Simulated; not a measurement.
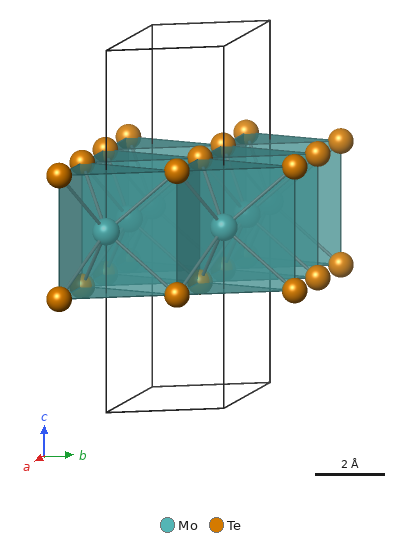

*The starting structure (polyhedral view of the 2 × 1 repeat of the cell, with the vacuum cut short, seen slightly off an axis; polyhedra are completed across the faces of the cell).*

Run report: MoTe2, geometry relaxation (part 1 of 2)

- system: MoTe2 (slab, 3 atoms in the cell)
- method: DFT PBE+D3(BJ), scalar-relativistic, plane waves, PAW, no spin polarisation

It belongs to a series of runs on one base structure; here: biaxial strain +0.040, atoms relaxed.

Log:
```
Warning: output.stress: scf.convergence.dr2_threshold = 1e-7 eV (the SCF's general default) is looser than the 3e-10 eV advised for a printed stress (1e-10 eV for each atom of the cell: 3). What an SCF threshold leaves in a stress goes as its square root, and in the free energy as the threshold itself, and one threshold admits the most on a small cell: of the crystals measured, under no hybrid functional and no lock of the moments, on runs that ended without the residual-converged pass, on stresses that held no estimate of that error, the worst erred by over 100 MPa in a component at 1e-7 eV an atom and by under 5 at 1e-10. Every solve of this run answers to scf.convergence.dr2_threshold, and the tensor of one is reported: a single SCF on the reported geometry and on this run's grids (its basis.xc_grid and basis.ecutrho_ratio typed), with scf.convergence.dr2_threshold at 3e-10 eV or tighter, prints it and tightens no other solve. Else set scf.convergence.dr2_threshold to 3e-10 eV or tighter. The threshold is an SCF's pass mark: one that does not reach it within its budget of iterations ends unconverged, or closes short of it on a stop that the run arms, and scf.convergence.dr2_threshold's page says what that costs each kind of run
Engine: dft, x86_64-unknown-linux-gnu
Pseudopotentials: kind: paw
Pseudopotential: Mo, paw, valence charge 14, recommended cutoff 420 eV (normal), Mo.paw
Pseudopotential: Te, paw, valence charge 16, recommended cutoff 420 eV (normal), Te.paw
Functional definition: PBE
  parameter kappa = 0.804
  parameter beta = 0.06672455060314922
  exchange = pbe_x(kappa = kappa, mu = beta*pi^2/3)
  correlation = pbe_c(beta = beta)
Crystal: 3 atoms, lattice volume = 368.118 Å³
Basis set: ecut = 420 eV, 7115 PW (Γ), exchange–correlation on 50×50×432 points (8 copies of the dense FFT grid, shifted against one another)
Bands: 28, of which v1, the nominal top of the filled ones, is band 23 counted from 1 (22 counted from 0)
Symmetry: 12 space group operations
Space group: P-6m2 (ITA 187), of the structure as read, at distance tolerance 7.2e-5 Å
k-points: 19 of 144 (time reversal used)
Non-local potential: Mo, projectors of the file, l = 0: 3, l = 1: 2, l = 2: 2, l = 3: 1
Non-local potential: Te, projectors of the file, l = 0: 2, l = 1: 2, l = 2: 2, l = 3: 2
PAW form: soft (Blöchl's): semilocal exchange-correlation on the pseudo side does not see the compensation charge
PAW one-centre angular grid: Mo, 590 points (default); XC on 64 Gauss nodes
PAW one-centre angular grid: Te, 590 points (default); XC on 64 Gauss nodes
Initial density: superposition of atomic densities (neutral atoms: chi_scale 0, normalization atom), corrected by the library's trained network
Initial wavefunctions: pseudopotential atomic-orbital guess
Functional: x = pbe(κ = 0.804, μ = 0.2195149727645171), c = pbe(β = 0.06672455060314922)
SCF iter   1: F=—  HF=-18917.768033 eV  |F-HF|=—  |Δ(HF+E_count)|=         —  Δρ=2.07e-3  dr2=7.23e-3  ethr=1.77e-3  ⟨swp⟩=17.5  Hψ=4211  notcnv=0
preconditioner: auto → Resta (q_TF=auto, 1.929 Å⁻¹)  ε∞=2.4  [insulator: Δε(μ)=0.939 eV  Ē_g=6.887 eV  σ=0.020 eV  W_gap=1.00  n_scr=18 (ndim 8)  ℏωp=8.2 eV  f_vac=0.758  D(μ)=0.00/eV (n_scr^D=0)  ε∞_Penn≈2.4  vacuum switching on, ρ_ref=3.4e-3 e/Å³]
SCF iter   2: F=—  HF=-18917.773565 eV  |F-HF|=—  |Δ(HF+E_count)|=   5.53e-3  Δρ=1.19e-3  dr2=3.30e-3  ethr=1.57e-5  ⟨swp⟩=4.4  Hψ=1502  notcnv=0  defer=19
SCF iter   3: F=—  HF=-18917.776087 eV  |F-HF|=—  |Δ(HF+E_count)|=   2.52e-3  Δρ=9.04e-4  dr2=7.53e-3  ethr=7.17e-6  ⟨swp⟩=3.3  Hψ=919  notcnv=0  defer=19  recentre
SCF iter   4: F=—  HF=-18917.775832 eV  |F-HF|=—  |Δ(HF+E_count)|=   2.55e-4  Δρ=1.85e-4  dr2=1.46e-4  ethr=7.17e-6  ⟨swp⟩=2.5  Hψ=772  notcnv=0  defer=19
SCF iter   5: F=—  HF=-18917.775974 eV  |F-HF|=—  |Δ(HF+E_count)|=   1.42e-4  Δρ=3.57e-5  dr2=3.41e-6  ethr=3.18e-7  ⟨swp⟩=2.9  Hψ=869  notcnv=0  defer=19
SCF iter   6: F=-18917.775979 eV  HF=-18917.775979 eV  |F-HF|=9.22e-9  |Δ(HF+E_count)|=   4.72e-6  Δρ=7.63e-6  dr2=6.74e-7  ethr=5.43e-9  ⟨swp⟩=26.8  Hψ=6291  notcnv=0
SCF 1 converged in 6 iterations: F = -18917.775979 eV  dr2 = 6.74e-7
  greatest PAW one-centre occupation: 0.998 electrons in one spin orbital (limit 2), on the Mo atom at site 0 (counted from 0), in its partial waves of l = 0
relax step   1: F+E_penalty+E_count = -18917.77597865 eV  Δ(F+E_penalty+E_count) = +0.000e0 eV  max|allowed force component| = 6.341e-1 eV/Å  Δτ_max = 0.0000 Å  (6 SCF iters, dr2 threshold 2.50e-6 eV, accepted)
Initial density: handed on by an earlier stage of this run
Initial wavefunctions: those handed on with the density
iter 1 solved again at ethr=4.11e-4 eV; its pass at ethr=3.10e-3 eV (dr2=1.89e-1 eV) is discarded
SCF iter   1: F=—  HF=-18917.600481 eV  |F-HF|=—  |Δ(HF+E_count)|=         —  Δρ=5.87e-3  dr2=1.91e-1  ethr=4.11e-4  ⟨swp⟩=2.0  Hψ=2811  notcnv=0  defer=18
preconditioner: auto → Resta (q_TF=auto, 1.929 Å⁻¹)  ε∞=2.3  [insulator: Δε(μ)=0.443 eV  Ē_g=7.301 eV  σ=0.020 eV  W_gap=1.00  n_scr=18 (ndim 8)  ℏωp=8.2 eV  f_vac=0.769  D(μ)=0.00/eV (n_scr^D=0)  ε∞_Penn≈2.3  vacuum switching on, ρ_ref=3.9e-3 e/Å³]
SCF iter   2: F=—  HF=-18917.602998 eV  |F-HF|=—  |Δ(HF+E_count)|=   2.52e-3  Δρ=5.12e-3  dr2=2.65e-1  ethr=4.11e-4  ⟨swp⟩=3.9  Hψ=993  notcnv=0  defer=18
SCF iter   3: F=—  HF=-18917.571344 eV  |F-HF|=—  |Δ(HF+E_count)|=   3.17e-2  Δρ=2.06e-3  dr2=1.39e-2  ethr=4.11e-4  ⟨swp⟩=3.1  Hψ=926  notcnv=0  defer=19
SCF iter   4: F=—  HF=-18917.569195 eV  |F-HF|=—  |Δ(HF+E_count)|=   2.15e-3  Δρ=5.44e-4  dr2=5.85e-4  ethr=3.02e-5  ⟨swp⟩=3.1  Hψ=957  notcnv=0  defer=19
SCF iter   5: F=—  HF=-18917.569190 eV  |F-HF|=—  |Δ(HF+E_count)|=   5.04e-6  Δρ=1.23e-4  dr2=8.57e-5  ethr=1.27e-6  ⟨swp⟩=3.6  Hψ=1081  notcnv=0  defer=19
SCF iter   6: F=-18917.569185 eV  HF=-18917.569186 eV  |F-HF|=1.82e-6  |Δ(HF+E_count)|=   4.04e-6  Δρ=2.79e-5  dr2=4.81e-6  ethr=5.46e-8  ⟨swp⟩=27.8  Hψ=7035  notcnv=0
SCF 2 converged in 6 iterations: F = -18917.569185 eV  dr2 = 4.81e-6
relax step   2: F+E_penalty+E_count = -18917.56918455 eV  Δ(F+E_penalty+E_count) = +2.068e-1 eV  max|allowed force component| = 2.020e0 eV/Å  Δτ_max = 0.1757 Å  (6 SCF iters, dr2 threshold 2.51e-5 eV, rejected (line search))
SCF iter   1: F=—  HF=-18917.827267 eV  |F-HF|=—  |Δ(HF+E_count)|=         —  Δρ=4.60e-3  dr2=1.19e-1  ethr=2.43e-3  ⟨swp⟩=5.8  Hψ=1689  notcnv=0
preconditioner: auto → Resta (q_TF=auto, 1.929 Å⁻¹)  ε∞=2.4  [insulator: Δε(μ)=0.934 eV  Ē_g=7.049 eV  σ=0.020 eV  W_gap=1.00  n_scr=18 (ndim 8)  ℏωp=8.2 eV  f_vac=0.757  D(μ)=0.00/eV (n_scr^D=0)  ε∞_Penn≈2.4  vacuum switching on, ρ_ref=3.6e-3 e/Å³]
SCF iter   2: F=—  HF=-18917.833285 eV  |F-HF|=—  |Δ(HF+E_count)|=   6.02e-3  Δρ=4.55e-3  dr2=2.37e-1  ethr=2.59e-4  ⟨swp⟩=4.4  Hψ=1200  notcnv=0  defer=19
SCF iter   3: F=—  HF=-18917.808426 eV  |F-HF|=—  |Δ(HF+E_count)|=   2.49e-2  Δρ=1.68e-3  dr2=9.18e-3  ethr=2.59e-4  ⟨swp⟩=3.0  Hψ=835  notcnv=0  defer=19
SCF iter   4: F=—  HF=-18917.807337 eV  |F-HF|=—  |Δ(HF+E_count)|=   1.09e-3  Δρ=4.50e-4  dr2=4.13e-4  ethr=2.00e-5  ⟨swp⟩=3.1  Hψ=947  notcnv=0  defer=19
SCF iter   5: F=—  HF=-18917.807378 eV  |F-HF|=—  |Δ(HF+E_count)|=   4.08e-5  Δρ=1.02e-4  dr2=6.13e-5  ethr=8.97e-7  ⟨swp⟩=3.7  Hψ=1134  notcnv=0  defer=19
SCF iter   6: F=—  HF=-18917.807450 eV  |F-HF|=—  |Δ(HF+E_count)|=   7.21e-5  Δρ=3.23e-5  dr2=9.17e-6  ethr=1.33e-7  ⟨swp⟩=3.1  Hψ=809  notcnv=0  defer=19
SCF iter   7: F=—  HF=-18917.807449 eV  |F-HF|=—  |Δ(HF+E_count)|=   8.67e-7  Δρ=7.80e-6  dr2=6.06e-7  ethr=1.99e-8  ⟨swp⟩=2.9  Hψ=755  notcnv=0  defer=19
iter 8 did not close the SCF: its close was put off until two iterations running show no level that it waits for move by more than its bar (scf_convergence_deferred on its scf_iter line)
SCF iter   8: F=-18917.807449 eV  HF=-18917.807449 eV  |F-HF|=7.38e-9  |Δ(HF+E_count)|=   2.95e-8  Δρ=1.70e-6  dr2=2.15e-8  ethr=2.17e-10  ⟨swp⟩=23.6  Hψ=5282  notcnv=0
SCF iter   9: F=-18917.807449 eV  HF=-18917.807449 eV  |F-HF|=9.46e-10  |Δ(HF+E_count)|=   6.58e-9  Δρ=2.46e-7  dr2=3.77e-10  ethr=4.68e-11  ⟨swp⟩=9.9  Hψ=3671  notcnv=0
SCF 3 converged in 9 iterations: F = -18917.807449 eV  dr2 = 3.77e-10
relax step   3: F+E_penalty+E_count = -18917.80744881 eV  Δ(F+E_penalty+E_count) = -3.147e-2 eV  max|allowed force component| = 1.204e-1 eV/Å  Δτ_max = 0.0412 Å  (9 SCF iters, accepted)
SCF iter   1: F=—  HF=-18917.808553 eV  |F-HF|=—  |Δ(HF+E_count)|=         —  Δρ=3.27e-4  dr2=6.24e-4  ethr=1.37e-5  ⟨swp⟩=3.1  Hψ=1136  notcnv=0  defer=19
preconditioner: auto → Resta (q_TF=auto, 1.929 Å⁻¹)  ε∞=2.4  [insulator: Δε(μ)=0.880 eV  Ē_g=7.021 eV  σ=0.020 eV  W_gap=1.00  n_scr=18 (ndim 8)  ℏωp=8.2 eV  f_vac=0.759  D(μ)=0.00/eV (n_scr^D=0)  ε∞_Penn≈2.4  vacuum switching on, ρ_ref=3.6e-3 e/Å³]
SCF iter   2: F=—  HF=-18917.808663 eV  |F-HF|=—  |Δ(HF+E_count)|=   1.09e-4  Δρ=3.25e-4  dr2=1.18e-3  ethr=1.36e-6  ⟨swp⟩=3.2  Hψ=1018  notcnv=0  defer=19
SCF iter   3: F=—  HF=-18917.808539 eV  |F-HF|=—  |Δ(HF+E_count)|=   1.24e-4  Δρ=1.16e-4  dr2=7.82e-5  ethr=1.36e-6  ⟨swp⟩=2.8  Hψ=731  notcnv=0  defer=19
SCF iter   4: F=—  HF=-18917.808531 eV  |F-HF|=—  |Δ(HF+E_count)|=   8.27e-6  Δρ=2.95e-5  dr2=2.28e-6  ethr=1.70e-7  ⟨swp⟩=2.9  Hψ=743  notcnv=0  defer=19
SCF iter   5: F=-18917.808530 eV  HF=-18917.808531 eV  |F-HF|=4.50e-8  |Δ(HF+E_count)|=   1.80e-7  Δρ=6.66e-6  dr2=2.10e-7  ethr=1.97e-9  ⟨swp⟩=24.7  Hψ=5817  notcnv=0
SCF 4 converged in 5 iterations: F = -18917.808530 eV  dr2 = 2.10e-7
relax step   4: F+E_penalty+E_count = -18917.80853047 eV  Δ(F+E_penalty+E_count) = -1.082e-3 eV  max|allowed force component| = 1.034e-2 eV/Å  Δτ_max = 0.0098 Å  (5 SCF iters, dr2 threshold 9.07e-7 eV, accepted)
SCF iter   1: F=—  HF=-18917.808547 eV  |F-HF|=—  |Δ(HF+E_count)|=         —  Δρ=2.80e-5  dr2=4.40e-6  ethr=1.26e-7  ⟨swp⟩=2.1  Hψ=1025  notcnv=0  defer=18
preconditioner: auto → Resta (q_TF=auto, 1.929 Å⁻¹)  ε∞=2.4  [insulator: Δε(μ)=0.884 eV  Ē_g=7.022 eV  σ=0.020 eV  W_gap=1.00  n_scr=18 (ndim 8)  ℏωp=8.2 eV  f_vac=0.759  D(μ)=0.00/eV (n_scr^D=0)  ε∞_Penn≈2.4  vacuum switching on, ρ_ref=3.6e-3 e/Å³]
SCF iter   2: F=—  HF=-18917.808539 eV  |F-HF|=—  |Δ(HF+E_count)|=   8.47e-6  Δρ=2.65e-5  dr2=7.73e-6  ethr=9.57e-9  ⟨swp⟩=3.5  Hψ=994  notcnv=0  defer=19
SCF iter   3: F=—  HF=-18917.808538 eV  |F-HF|=—  |Δ(HF+E_count)|=   7.99e-7  Δρ=1.02e-5  dr2=6.77e-7  ethr=9.57e-9  ⟨swp⟩=2.7  Hψ=685  notcnv=0  defer=19
SCF iter   4: F=-18917.808538 eV  HF=-18917.808538 eV  |F-HF|=8.05e-9  |Δ(HF+E_count)|=   7.11e-8  Δρ=2.87e-6  dr2=2.48e-8  ethr=2.17e-10  ⟨swp⟩=18.3  Hψ=5569  notcnv=0
SCF 5 converged in 4 iterations: F = -18917.808538 eV  dr2 = 2.48e-8
relax step   5: F+E_penalty+E_count = -18917.80853810 eV  Δ(F+E_penalty+E_count) = -7.624e-6 eV  max|allowed force component| = 2.336e-3 eV/Å  Δτ_max = 0.0009 Å  (4 SCF iters, accepted)
```

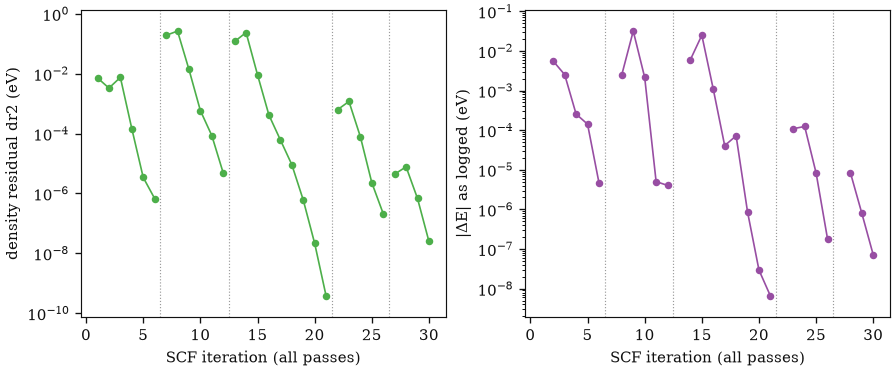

*Convergence of the self-consistent field: density residual dr2 and size of the energy change against the SCF iteration. The dotted lines part the SCF passes of the relaxation: geometry steps, rejected trials and re-solves on a re-selected basis.*

The 5 passes take 4 to 9 iterations each, 30 in all.

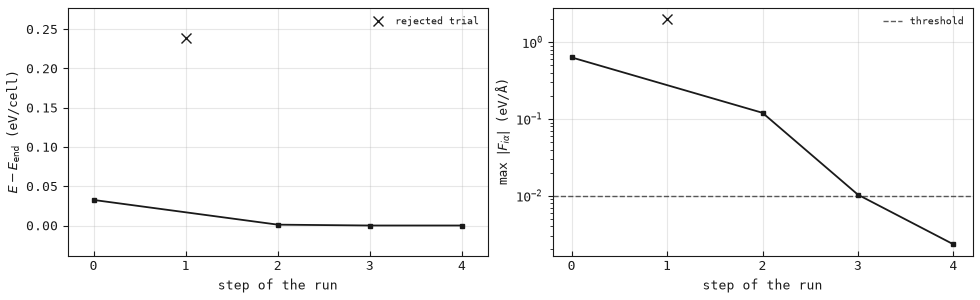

*Progress of the relaxation, step by step (the first geometry is step 0 here and step 1 in the log).*

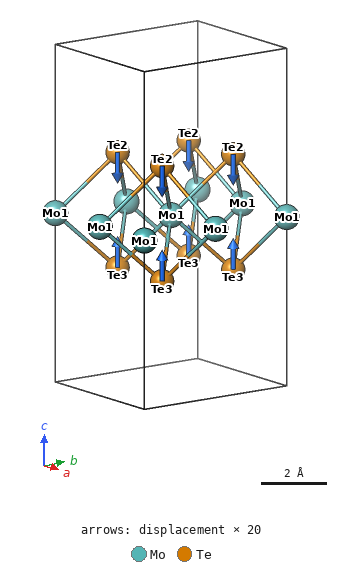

*The starting structure with the displacements as blue arrows, magnified 20 times (ball-and-stick view of the 2 × 2 repeat of the cell, with the vacuum cut short, seen slightly off an axis).*

The largest moves, 0.050 Å, are those of Te2 and Te3. Mo stays in place. The cell doesn't change. Distances before and after: Mo1–Te2 2.780 → 2.748 Å. Over 4 geometry steps the energy falls by 32.6 meV per cell of the calculation. Largest force component: 0.63 eV/Å at the start, 0.0023 eV/Å at the end. The line search rejected the trial step at point 1 (counted from 0) and went back. (Atoms are counted from 1 in the order of the input.)

```
NSCF: frozen V_eff on 25 k-points
SCF converged after 4 iterations
Free energy (F): -18917.808538 eV
Harris-Foulkes:  -18917.808538 eV  (|F-HF|=8.05e-9)
Internal energy: -18917.808538 eV  (E = F + TS)
E sigma→0 (E₀):  -18917.808538 eV
Fermi energy:    -4.568372 eV
--- Per-component energies (eV) ---
  E_band       = -1363.011033
  E_kinetic    = 801.234514
  E_local      = -106611.460812  (includes V_loc(G=0)·N_el)
  E_nonlocal   = -476.427123
  E_hartree    = 53132.477819
  E_xc         = -431.218538
  E_vxc        = -436.153881  (∫ρ·V_xc dr)
  E_paw        = -12526.888704  (= ΣΔE_a)
  E_vpaw       = -905.166304  (= ΣTr[D̂ρ^β])
  E_aug_tail   = -0.000363  (compensation charges beyond the density's cutoff)
  E_ewald      = 47195.597112
  E_disp       = -1.122444  (pairwise vdW)
  E_smearing   = -0.000000  (= −TS)
  E_closure    = -0.000000  (closes the sum)
  Σ components = -18917.808538   (vs F -18917.808538, Δ=0.00e0)
--- Forces (eV/Å), atoms counted from 1 ---
  atom   1  Mo     0.00000000     0.00000000     0.00000000
  atom   2  Te    -0.00000000    -0.00000000    -0.00233601
  atom   3  Te     0.00000000    -0.00000000     0.00233601
  max |Σ_I F_I| component: 4.34e-19 eV/Å
```

Time and hardware: the PBE+D3(BJ) relaxation behind this (3 atoms in its input) took 58 s on one thread of Intel Xeon 6975P-C (Granite Rapids), with a peak memory of 0.63 GiB. Launch command: `dft run input.yaml --threads 1 --pin off --max-ram 2560MiB --backend cpu --events-out ev --progress --plain --runs-dir out`. The host was shared, so the time is rough. The program was a development build.
